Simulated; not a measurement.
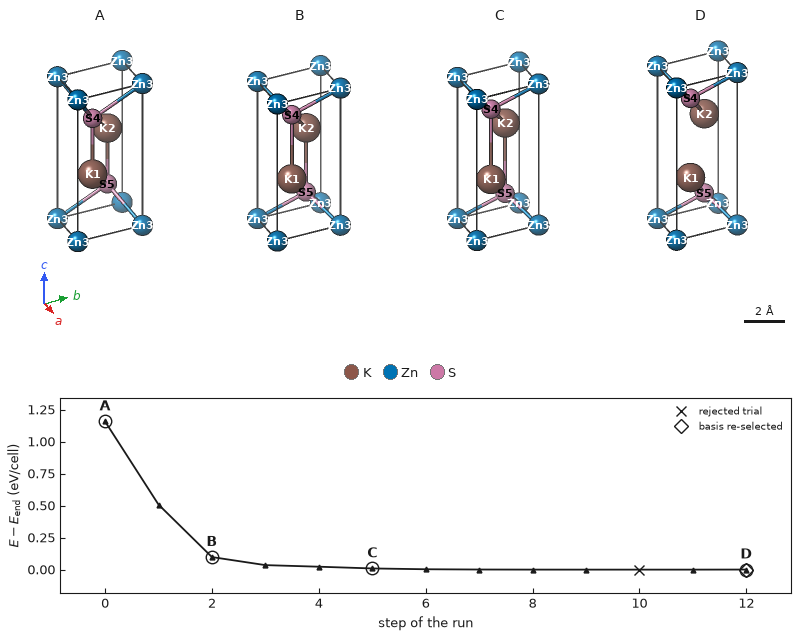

Frames of a relaxation of solid K2ZnS2 (built on the Li2ZrN2-164 type type), marked on the history of the run. A ball-and-stick model of the cell of the calculation, seen slightly off an axis.

Theory: DFT, PBEsol, plane waves, PAW. Set-up: plane-wave cutoff 420 eV; k-point mesh 6 × 6 × 4; occupations fermi dirac; smearing width 0.03 eV; no spin polarisation; cell and atoms relaxed; force threshold 0.01 eV/Å; at most 120 steps.

What happens along the run?

Over 10 accepted moves (12 points after the start) the energy falls by 1.157 eV per cell of the calculation. Largest force component: 1.8 eV/Å at the start, 0.00087 eV/Å at the end. The pressure goes from −1.24 to 0.00 GPa. The line search rejected the trial step at point 10 of the run, counted from 0. The SCF was repeated once at an unchanged geometry on a basis and grid sized afresh for the cell, which shifted the energy by 0.5 meV per cell of the calculation at most. The largest moves relative to the cell, 0.59 Å, are those of S4 and S5. S5 goes along −c. By element the largest moves are S 0.59 Å, K 0.42 Å. Zn stays in place. Cell: a = b 4.501 → 4.232 Å (−6.0 %), c 7.461 → 8.015 Å (+7.4 %). Volume −5.0 %. Among the contacts that change: K1–S4 2.934 → 4.168 Å, K1–S4 (another image) 4.526 → 3.847 Å, K1–K2 3.126 → 3.650 Å, Zn3–S4 3.086 → 2.720 Å. Near contacts open: K1–S4 (2.93 → 4.17 Å), K2–S5 (2.93 → 4.17 Å). Among the angles between lasting bonds that change: K1–S5–K1 103.7° → 96.1°, S5–K1–S5 103.7° → 96.1°. The space group stays P-3m1 (No. 164). Cost: 2.1 min on 2 threads of Intel(R) Xeon(R) Processor @ 2.50GHz (Skylake/Cascade Lake), on a shared host, peak memory 0.45 GiB. Energy changes below include the shifts from bases selected anew. From step 0 to 2: S atoms move most (0.37 Å), volume −7.9 %, energy −1.059 eV per cell of the calculation. From step 2 to 5: K atoms move most (0.12 Å), volume −1.4 %, energy −88.9 meV per cell of the calculation. From step 5 to 12: K atoms move most (0.11 Å), volume +4.5 %, energy −8.7 meV per cell of the calculation.
